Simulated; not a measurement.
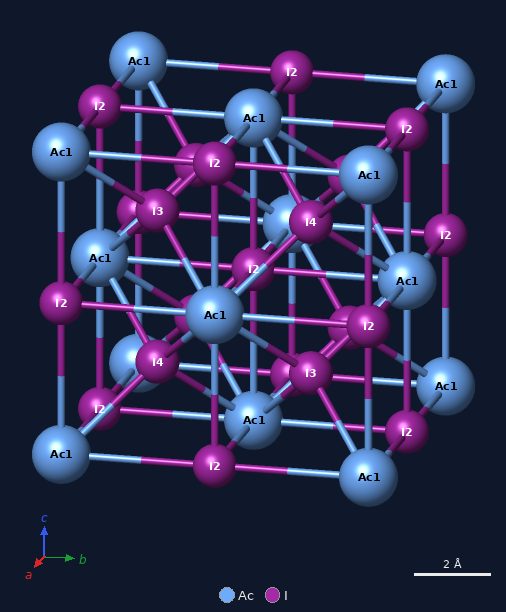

Reference structure: solid AcI3 (built on the BiF3 type). The picture is a ball-and-stick view of the conventional cell (4 times the calculation's cell), seen slightly off an axis. Lengths and directions refer to the drawn axes.

Theory: DFT PBE, scalar-relativistic, plane waves, PAW. Settings: plane-wave cutoff 600 eV; k-point mesh 8 × 8 × 8; occupations gaussian; smearing width 0.05 eV; no spin polarisation.

The variant: The cell is strained by +0.5 % along [1 −1 0], −0.5 % along [1 1 0], none along the third axis (volume 0.0 %), the atoms keeping their fractional coordinates. No relaxation follows.

Input file:
```yaml
crystal:
  lattice:
    - [-0.0208923479, 4.1784695884, 4.1784695884]
    - [4.1784695884, -0.0208923479, 4.1784695884]
    - [4.1575772405, 4.1575772405, 0.0]
  atoms:
    - { symbol: Ac, position: [0.0, 0.0, 0.0] }
    - { symbol: I, position: [0.5, 0.5, 0.5] }
    - { symbol: I, position: [0.25, 0.25, 0.25] }
    - { symbol: I, position: [0.75, 0.75, 0.75] }
basis:
  ecutwfc: 600
  ecutrho_ratio: 5
kpoints:
  mp_grid: { grid: [8, 8, 8] }
hamiltonian:
  xc: pbe
scf:
  occupations: { method: gaussian, width: 0.05 }
output:
  forces: true
  stress: true
  eigenvalues: true
```

**What is the effect?**

Some distances before and after: Ac–I 3.619 → 3.607 to 3.631 Å. The space group (tolerance 0.01 Å) goes from Fm-3m (No. 225) to Immm (No. 71). The energy changes by less than 1 meV per atom. Pressure: 0.0 GPa before, 0.0 GPa after. The principal stresses (compression positive) are 0.3 GPa along [1 1 0], −0.3 GPa along [1 −1 0], none along the third axis. The largest forces, 0.031 eV/Å, act on I3 and I4. The gap on the k-mesh: 1.62 eV before, 1.61 eV after.

Wall time of the runs with 4 atoms in the input: PBE single point, 33 s; PBE elastic-constant run, 4.5 min. They ran on 2 threads (processor not recorded). Each time covers all that its run computed. The program was a development build.
